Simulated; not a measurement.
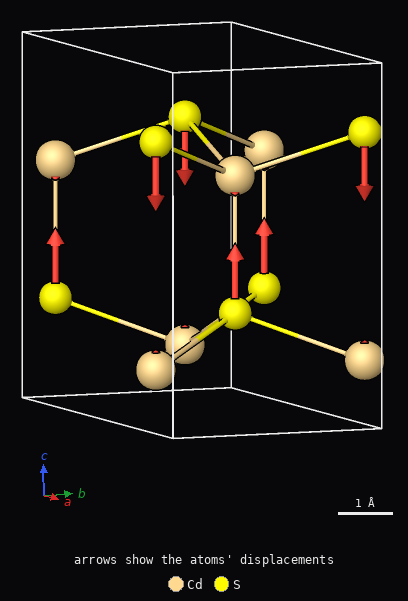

One vibrational mode of crystalline CdS (a generated structure) at the zone centre. The red arrows give the relative displacements of the atoms. The picture is a ball-and-stick view of the conventional cell (2 times the calculation's cell), seen slightly off an axis. Lengths and directions refer to the drawn axes.

The calculation used DFT PBE, scalar-relativistic, plane waves, PAW. Set-up: plane-wave cutoff 420 eV; k-point mesh 8 × 8 × 4; occupations fixed; no spin polarisation.

Frequencies are those without the non-analytic (LO–TO) term.

> Give the symmetry, activity and frequency of this mode.

This is the A′ mode at 34.7 meV, the highest optical level, infrared- and Raman-active by symmetry. All motion is along c; atoms of one kind move against one another, with no net shift of any sublattice; it stretches short Cd–S bonds (2.57 Å); the kinetic energy is shared as S 98 %, Cd 2 %.

The PBE phonon run behind this took 26 min of wall time on one thread of Arm Neoverse V1, with a peak memory of 1.8 GiB. Command: `dft run input.yaml --threads 1 --pin off --max-ram 2560MiB --backend cpu --events-out ev --progress --plain --runs-dir out`. The host was shared with other jobs. The program was a development build.
